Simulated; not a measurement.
Input of the run:

```
crystal:
  lattice:
    - [4.744778, 0.0, 0.0]
    - [0.0, 4.744778, 0.0]
    - [0.0, 0.0, 4.744778]
  atoms:
    - { symbol: Hg, position: [0.5, 0.0, 0.0] }
    - { symbol: Hg, position: [0.0, 0.5, 0.0] }
    - { symbol: Hg, position: [0.0, 0.0, 0.5] }
basis:
  ecutwfc: 420
kpoints:
  mp_grid: { grid: [10, 10, 10] }
  band_path:
    path:
      - [[0.0, 0.0, 0.0], [0.0, 0.5, 0.0], [0.5, 0.5, 0.0], [0.0, 0.0, 0.0], [0.5, 0.5, 0.5], [0.0, 0.5, 0.0]]
      - [[0.5, 0.5, 0.5], [0.5, 0.5, 0.0]]
    npoints: 14
hamiltonian:
  xc: pbesol
scf:
  occupations: { method: gaussian, width: 0.1 }
  n_extra_bands: 7
output:
  forces: true
  stress: true
  eigenvalues: true
  populations: true
  dos: { projected: true, de: 0.02, nscf_kmesh: { grid: [12, 12, 12] } }
  bader: true
  write_density: true
  write_potential: true
  elf: true
  volumetric_format: npy
```

Launched with:
```bash
dft run input.yaml --threads 1 --pin off --max-ram 3072MiB --backend cpu --events-out ev --progress --plain --runs-dir out
```

What does the calculation give for the electronic structure?

It is a metal. The density of states at the Fermi level is about 0.41 per eV and cell (mean within 0.25 eV), or 0.14 per atom. Over the range shown, the centre of the Hg 5d weight lies 6.2 eV below the Fermi level, and the shell is essentially full. The tallest peak in the window is at −6.0 eV; by projected weight it is Hg 5d almost alone.

The structure is an invented one, so it need not be a known or stable phase. Spin-orbit coupling is left out, which matters for Hg.

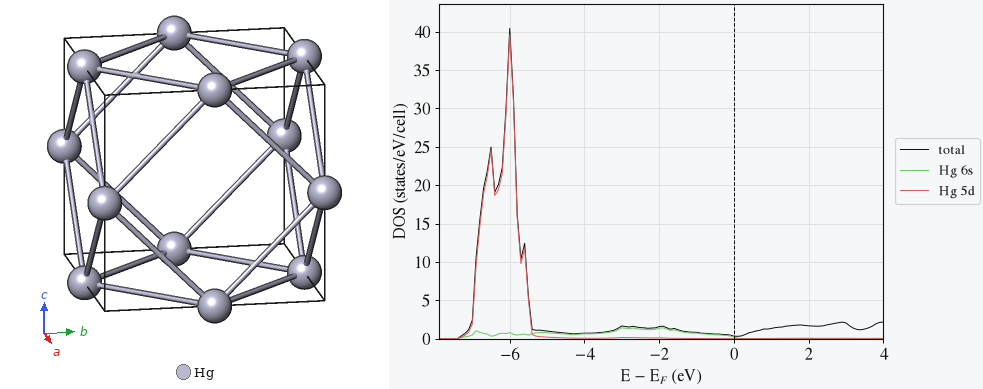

Density of states, beside the structure. Energies are counted from the Fermi level. The partial curves are projected on Löwdin-orthogonalised atomic shells; they sum to less than the total at higher energies, where shells without a projector contribute.

Run time: the PBEsol single point behind this (3 atoms in its input) needed 26 s on one thread of Intel Xeon Platinum 8488C (Sapphire Rapids), with a peak memory of 0.52 GiB. The host was shared, and the program was a development build.
